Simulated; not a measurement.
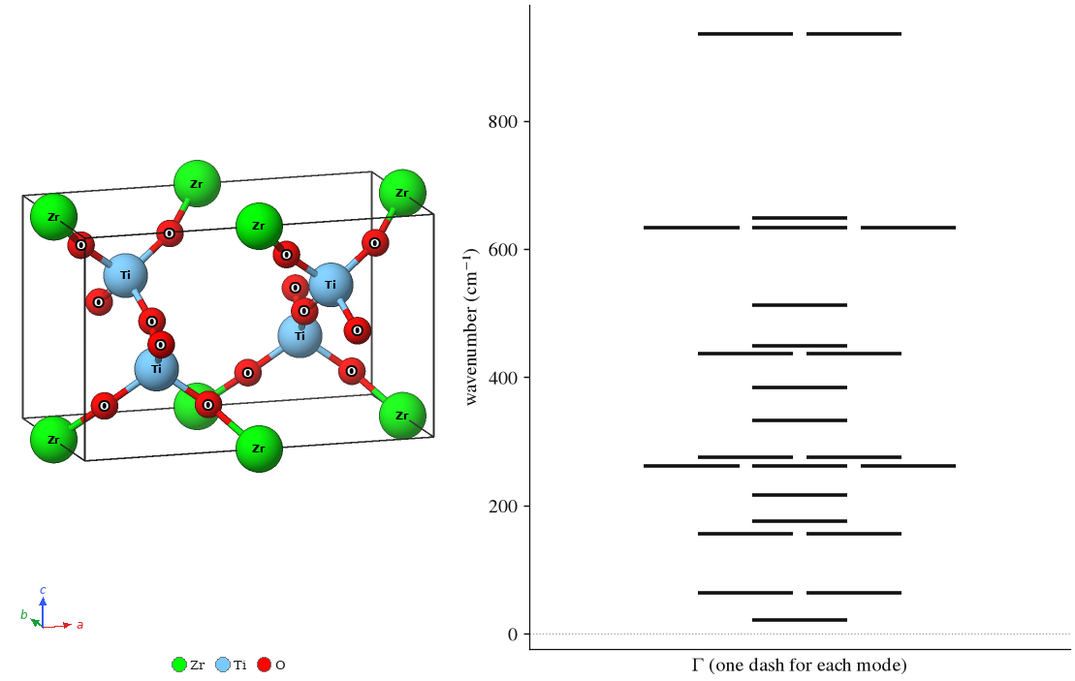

Zone-centre optical phonon frequencies (the three acoustic modes are left out) for ZrTi₂O₆, space group C2 (No. 5) (cell built by us, not taken from a database). The conventional cell is drawn beside the plot.

No frequency is imaginary, so the structure is stable to these displacements (zone-boundary modes weren't tested here). The highest mode lies at 938.0 cm⁻¹ (without the field of polar modes).

Computed with an electronic-structure code: harmonic phonon frequencies at the zone centre with atoms at rest in the given cell, without the long-range term of polar modes, the three translations left out, imaginary frequencies are negative; plane waves with PAW datasets, Γ-centred k mesh. Level: PBE, no spin polarisation.

- wave cutoff: 420 eV
- k mesh: 6×6×4
- occupations: fixed
- pressure: 0 GPa
- phonon method: linear response

The given structure:
```xyz
9
Lattice="5.2003 -2.9070 0.0464 5.2003 2.9070 0.0464 -0.0644 0.0000 6.4898" Properties=species:S:1:pos:R:3 pbc="T T T"
Zr    5.2003    0.0038    0.0464
Ti    2.5785    1.4518    2.2171
Ti    7.7578    1.4518    4.3655
O     6.3517   -1.0996    1.1966
O     8.0934   -0.0064    3.3243
O     6.3101    1.1058    5.4076
O     3.9846   -1.0996    5.3860
O     2.2429   -0.0064    3.2583
O     4.0262    1.1058    1.1750
```

The PBE phonon run behind this took 4.6 min of wall time on 4 threads of Intel Xeon 6975P-C (Granite Rapids), with a peak memory of 3 GiB. Launch command: `dft run input.yaml --threads 4 --pin off --max-ram 8192MiB --backend cpu --events-out ev --progress --plain --runs-dir out`. The host was shared with other jobs. The program was a development build.
